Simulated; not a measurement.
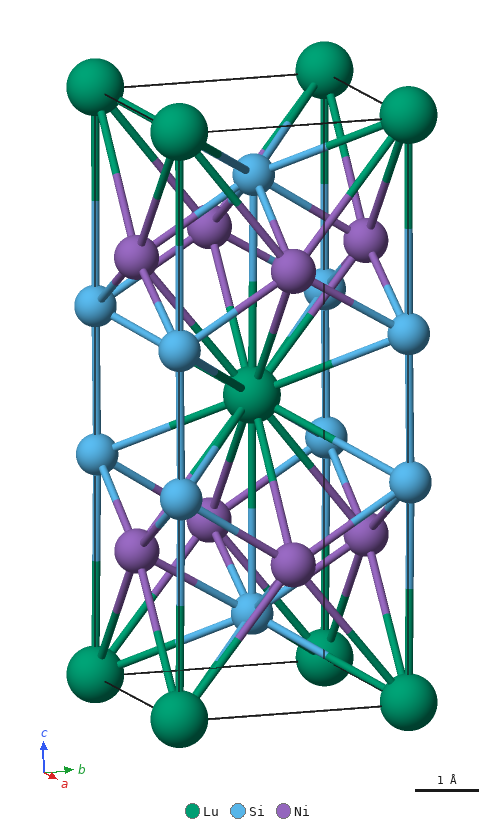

Crystal structure, ball-and-stick style, seen slightly off an axis. The outline marks the drawn cell (a repeat of the simulation cell). Cell: a = 3.943 Å, b = 3.928 Å, c = 9.513 Å, α = 90.18°, β = 90.03°, γ = 92.07°.

Describe the arrangement of the atoms.

- This is LuSi$_{2}$Ni$_{2}$.
- There is no symmetry operation other than the lattice translations (P1).
- It is a distorted form of a body-centred tetragonal structure, space group I4/mmm (No. 139) within 0.45 Å: ThCr₂Si₂ type.
- It has 10 atoms to the cell (2 Lu, 4 Si, 4 Ni).
- The Lu atoms are each bonded to ten Si and eight Ni (about 3.0 to 3.6 Å to Si, 3.1 Å to Ni). Each Si has five Lu, four Ni and one Si (about 3.0 to 3.6 Å to Lu, 2.3 Å to Ni, 2.4 Å to Si). Some metal-metal contacts may not be counted.
- The bonds build a three-dimensional framework.

Its origin is a structure type known for this compound. The cell was then strained or its atoms displaced on purpose. It was set up as input for a calculation with the program.

The PBE single point behind this (5 atoms in its input) was stopped at its time limit after 2.9 min of wall time on 4 threads of Arm Neoverse V1, with a peak memory of 2.1 GiB. The host was shared with other jobs. The program was a development build.
